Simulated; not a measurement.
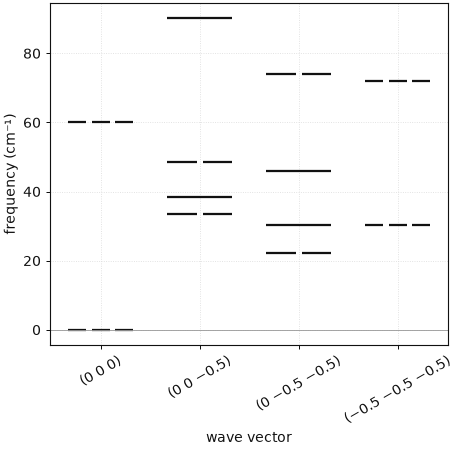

Caption: Phonon frequencies at several wave vectors (in fractions of the reciprocal vectors of the given cell) for RbAu, space group Pm-3m (No. 221) (cell built by us, not taken from a database). Imaginary frequencies are drawn as negative.

No frequency is imaginary, so the structure is stable to these displacements at the wave vectors computed. The highest mode among the wave vectors computed lies at 90.1 cm⁻¹, at (0 0 −0.5) (at the zone centre itself the field of polar modes is left out).

How it was computed, with an electronic-structure code: harmonic phonon frequencies at the irreducible points of a q mesh with atoms at rest in the given cell, q in fractions of the reciprocal cell vectors, no long-range term at q = 0, imaginary frequencies are negative, the first points where there are many; plane waves with PAW datasets. Level: PBE, no spin polarisation.

- wave cutoff: 420 eV
- k mesh: 8×8×8
- occupations: fixed
- pressure: 0 GPa
- phonon method: linear response
- q mesh: 2×2×2

The given structure:
```
CELL_PARAMETERS angstrom
4.19559 0.00000 0.00000
0.00000 4.19559 0.00000
0.00000 0.00000 4.19559
ATOMIC_POSITIONS crystal
Rb 0.00000 0.00000 0.00000
Au 0.50000 0.50000 0.50000
```

Caveats: a crossing between the sampled k points may be missed; response not fully shown to be converged on the k mesh.

The PBE phonon run behind this needed 5.1 min (wall time) on one thread of Arm Neoverse N1, with a peak memory of 0.67 GiB. The command was `dft run input.yaml --threads 1 --pin off --max-ram 2560MiB --backend cpu --events-out ev --progress --plain --runs-dir out`. The host was shared, and the program was a development build.
